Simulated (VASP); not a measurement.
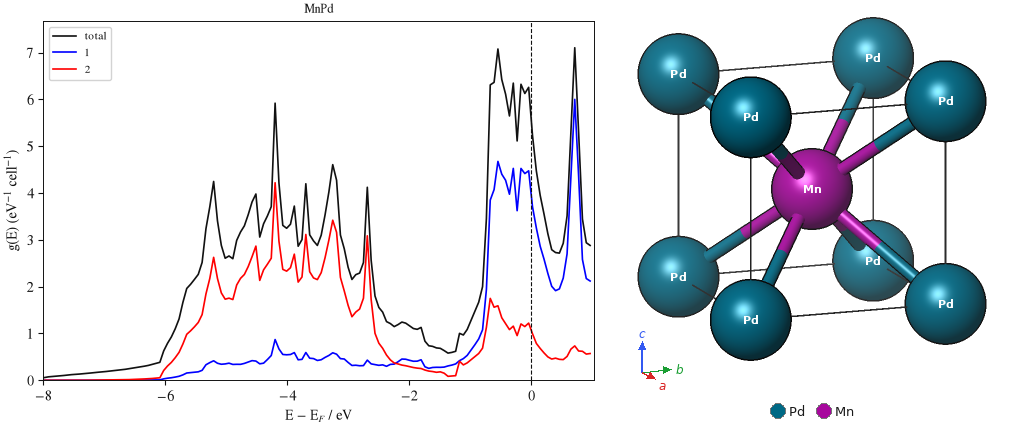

Density of states, beside the structure. Energies are counted from the Fermi level. The partial curves are projected inside the PAW spheres; the rest of the total lies in parts that aren't drawn and between the spheres.

Calculation on CsCl-type MnPd, space group Pm-3m, 2 atoms in the cell; cubic a = 2.944 Å.

Method: PBE, VASP PAW PBE potentials, release 64 (Pd, Mn_pv), no spin polarisation, no spin-orbit coupling, 11×11×11 k mesh in the self-consistent step, 520 eV cutoff, Gaussian smearing of 0.072 eV (VASP 6.6.1).

Q: Assign each number in the legend. The candidates: Mn d, Pd d.

A: 1 is Mn d; 2 is Pd d.

Q: Metal or insulator, and how many states lie at the Fermi level?

A: It is a metal. The density of states is about 5.4 per eV and cell at the Fermi level (mean within 0.1 eV) and changes fast nearby: within 0.3 eV it runs from 3 to 6.3 per eV and cell.

The density of states was taken on a 17×17×17 mesh with the tetrahedron method. With so many states at the Fermi level a magnetic or distorted state may lie lower. The cell was built by a generator and needn't be a form met in nature. The cell was built from a pattern and not relaxed, so its bond lengths can be off.

Run time: the VASP run behind this (2 atoms in its input) took 18 s on one MPI rank of Intel Xeon 6975P-C (Granite Rapids). The command was `mpirun -np 1 vasp_std > vasp.out`. The host was shared with other jobs, which can slow a run.
